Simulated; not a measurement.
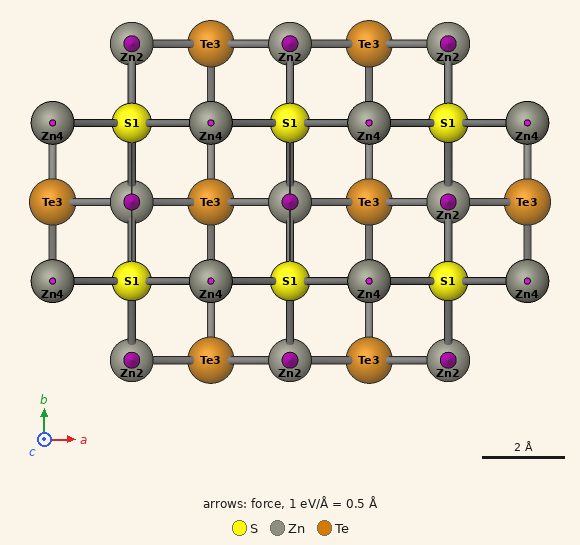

Starting geometry of crystalline Zn₂TeS (a generated structure, set up in P-4m2) with the computed forces as purple arrows. Style: ball-and-stick. Shown: the cell of the calculation, repeated 2 × 1 × 1 with one cell outlined, along the c axis.

These are results of DFT, PBE, plane waves, PAW, not measurements. Set-up: plane-wave cutoff 420 eV; k-point mesh 6 × 6 × 4; occupations fermi dirac; smearing width 0.02 eV; no spin polarisation; cell and atoms relaxed; force threshold 0.005 eV/Å.

**Is this structure relaxed? If not, where do the atoms go?**

It isn't relaxed: the largest force vector, on Zn atoms, is 2.46 eV/Å. The atoms end up moving mostly along the starting forces (cosine between the two patterns 1.00). After 5 accepted moves (6 points after the start) the energy has fallen by 269 meV per atom. The largest force component goes from 2.5 to 0.0009 eV/Å. The pressure goes from 17.03 to 0.02 GPa. At 1 point the geometry stayed and the basis and grid were re-selected for the new cell (energy shift of 1.8 meV per atom at most each time). The largest moves relative to the cell, 0.18 Å, are those of Zn2 and Zn4. Zn2 goes along +c. S and Te stay in place. The volume changes by +19.5 %, with a = b 3.875 → 4.121 Å (+6.4 %), c 5.480 → 5.792 Å (+5.7 %). Near-neighbour distances that change, for instance: Te3–Zn4 2.373 → 2.625 Å, S1–Zn2 2.373 → 2.420 Å. Among the angles between lasting bonds that change: Zn2–S1–Zn2 109.5° → 116.7°, S1–Zn4–S1 109.5° → 116.7°, Zn2–Te3–Zn2 109.5° → 103.4°. The space group stays P-4m2 (No. 115). The run took of the order of 21 core-seconds on a shared host.
